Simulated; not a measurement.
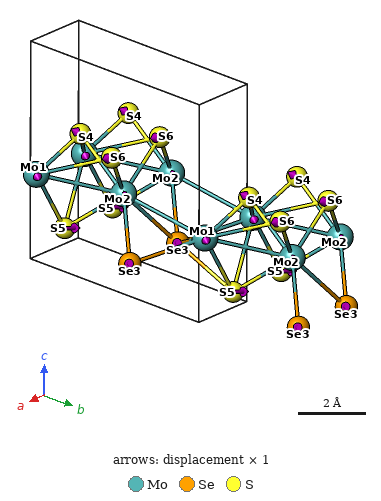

This is a relaxation of a crystal of Mo2SeS3 (built on the Ca2ZnGa3-8 type type). The starting structure is drawn; purple arrows show the displacements (the part carried along by the change of the cell is left out), at their true length.

The picture is a ball-and-stick view of the cell of the calculation, reduced to other axes, repeated 2 × 2 × 1 with one cell outlined, seen slightly off an axis. Lengths and directions refer to the drawn axes.

Case: shaken.

Level of theory: DFT, PBEsol, plane waves, PAW. Set-up: plane-wave cutoff 420 eV; k-point mesh 6 × 6 × 4; occupations fermi dirac; smearing width 0.05 eV; no spin polarisation; cell and atoms relaxed; force threshold 0.01 eV/Å; at most 120 steps.

Question: Which element moves most?

Answer: Sulfur: up to 0.69 Å, against 0.39 Å for selenium.

Question: What did the optimiser do to the structure, and how much energy did it gain?

Answer: S5 moves most relative to the cell: 0.69 Å roughly along [−3 1 0]. Largest moves by element: S 0.69 Å, Se 0.39 Å, Mo 0.38 Å. Cell: a 3.819 → 3.816 Å (−0.1 %), b 5.428 → 5.374 Å (−1.0 %), c 6.638 → 6.477 Å (−2.4 %), α 110.8° → 100.6°, β 90.4° → 107.1°, γ 110.3° → 110.5°. Volume −5.6 %. Among the contacts that change: Mo1–Se3 2.320 → 2.843 Å, Mo1–Se3 (another image) 4.019 → 3.524 Å, Mo1–Mo2 3.347 → 2.878 Å, Se3–S5 3.569 → 3.115 Å. Among the angles between lasting bonds that change: Mo1–Se3–S5 74.0° → 58.3°, Mo2–Se3–S5 136.7° → 121.9°, Mo1–Se3–Mo1 98.1° → 84.5°. The space group stays P1 (No. 1). The energy falls by 3.080 eV per cell of the calculation in 18 accepted moves (23 points after the start). The largest force component goes from 9 to 0.0082 eV/Å. Pressure: 14.64 GPa at the start and 0.01 GPa at the end. The line search rejected the trial steps at points 5, 16, 21 of the run, counted from 0. The SCF was repeated twice at an unchanged geometry on a basis and grid sized afresh for the cell, which shifted the energy by 3.7 meV per cell of the calculation at most. The run took 5 min on 2 threads of Arm Neoverse V2, with other jobs on the host, peak memory 0.56 GiB.

Limits of the set-up: layers or molecules are held without a dispersion correction, so any spacing between them is unreliable.
